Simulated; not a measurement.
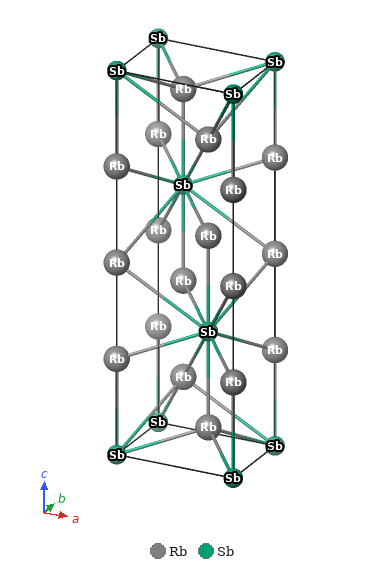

The figure gives a ball-and-stick picture of the atoms, viewed slightly off an axis. Atoms at the boundary of the conventional unit cell (the box) are drawn once for each face, edge or corner they touch.

Rb$_{3}$Sb, space group R-3m (No. 166), a = 6.373 Å, b = 6.373 Å, c = 15.234 Å, α = 90.00°, β = 90.00°, γ = 120.00°. The structure comes from a structure type filled with these elements by a generator (whether the compound takes this form wasn't checked). The cell was then strained or its atoms displaced on purpose. A calculation with the program used it as input.

This one geometry was computed with an electronic-structure code (DFT, plane waves, PAW) at three levels of theory: HSE06, PBE and r2SCAN. It was relaxed with r2SCAN and then strained.

Question: How does the band gap change with the level of theory?

Answer: PBE: a gap of 0.42 eV, indirect; r2SCAN: a gap of 0.92 eV, indirect; HSE06: a gap of 0.97 eV, indirect.

Question: Collect the results in a table.

Answer:
| level | cutoff (eV) | k-mesh of the run's cell | gap (eV) | pressure (GPa) |
| --- | --- | --- | --- | --- |
| HSE06 | 420 | 4×4×4 | 0.97 | -0.2 |
| PBE | 420 | 6×6×6 | 0.42 | 0.1 |
| r2SCAN | 500 | 6×6×6 | 0.92 | -0.4 |

Gaps are taken on the k-mesh, the band path or extra points of each run.

Wall-clock times with 4 atoms in the input: PBE single point, 9.2 s; r2SCAN single point, 19 s; HSE06 single point, 3.8 min. They ran on 2 threads of Arm Neoverse N1. Launch command: `dft run input.yaml --threads 2 --pin off --max-ram 2211MiB --backend cpu --events-out ev --progress --plain --runs-dir out`. Each time covers all that its run computed. The hosts were shared, so the times are rough. The program was a development build.
